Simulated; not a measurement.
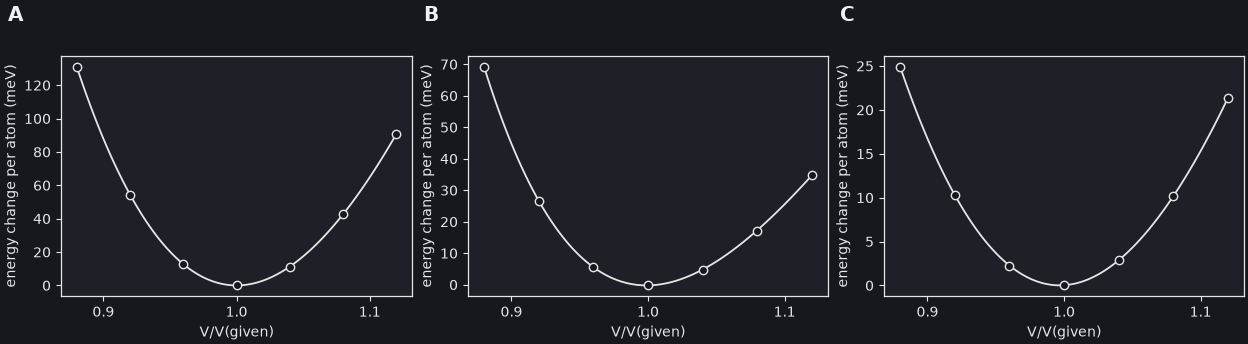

Each panel shows the energy change per atom against V/V(given) for one of these solids: Ba, P6/mmm (No. 191), 53.9 Å³/atom; Hf, Fm-3m (No. 225), 20.7 Å³/atom; Hg, Fm-3m (No. 225), 22.0 Å³/atom.

Calculation: plane-wave DFT, scalar-relativistic PAW made under PBE with cores redone for the functional, no dispersion; the given relaxed cell is scaled uniformly, energy at zero smearing counts from the unscaled cell, pressure at the given Fermi-Dirac smearing is positive in compression. Level: LDA, no spin polarisation.

Q: Which panel belongs to which solid?

A: A is Hf (energy change per atom from 0 meV to 131 meV, V0 20.73 Å³/atom, B0 116 GPa); B is Hg (energy change per atom from 0.00 meV to 69.18 meV, V0 22 Å³/atom, B0 49.1 GPa); C is Ba (energy change per atom from 0.00 meV to 24.89 meV, V0 53.71 Å³/atom, B0 9.51 GPa).

Cost: 21 timed runs behind this needed 0.95 to 6.4 s of wall time each (median 1.3 s), on 2 threads of Arm Neoverse V1 (where recorded). Some hosts were shared, so the times are rough. The program was a development build.
